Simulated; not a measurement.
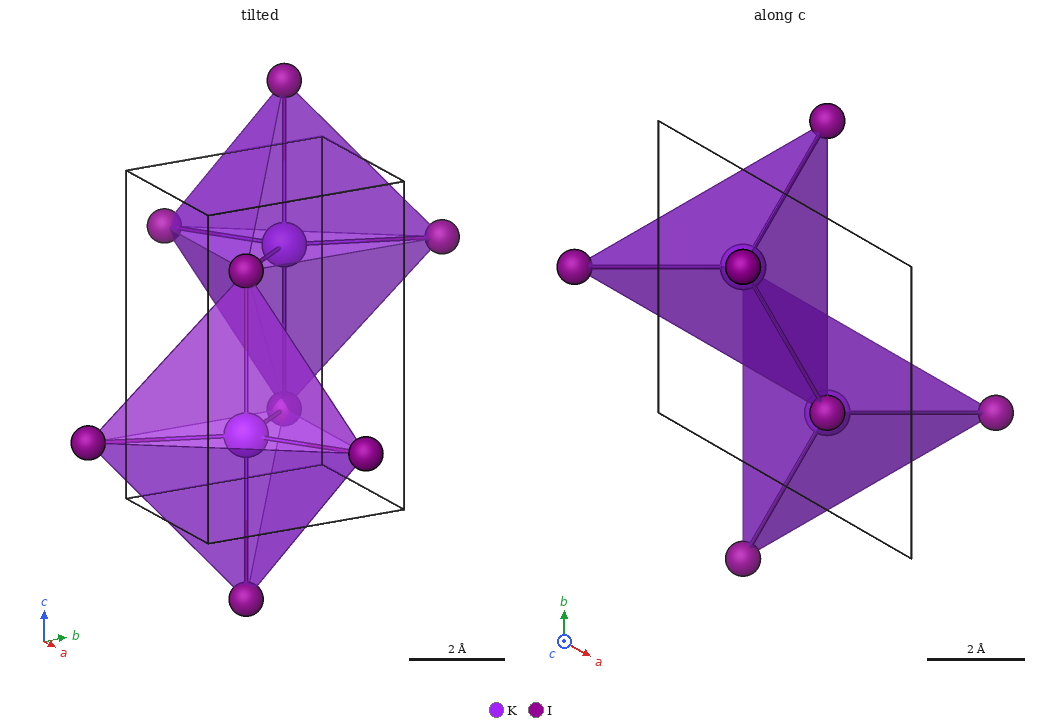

Polyhedral representation of a periodic structure, projected slightly off an axis and along the c axis. The parallelepiped is the conventional unit cell. Some atoms of the next cells are drawn as well.

KI, space group P6_3/mmc (No. 194), a = 6.04 Å, b = 6.04 Å, c = 7.04 Å, α = 90.00°, β = 90.00°, γ = 120.00°.

Calculation details: G0W0 on PBE, plane waves, PAW; a cutoff energy of 420 eV, a 6×6×2 mesh of k-points, no spin polarisation.

Q: Is it conducting or gapped at this level?

A: An insulator with a GW gap of 5.92 eV on the k-mesh; by the Kohn–Sham levels that the GW step starts from, with a gap of 3.79 eV, direct.

Origin of the cell: a structure type filled with these elements by a generator (whether the compound takes this form wasn't checked). Earlier steps of the study may have refined or changed the cell and positions. A calculation with the program used it as input.

Cost: the run behind this (4 atoms in its input) needed 13 min of wall time on 2 threads of Arm Neoverse V1, with a peak memory of 1.2 GiB. The host was shared, and the program was a development build.
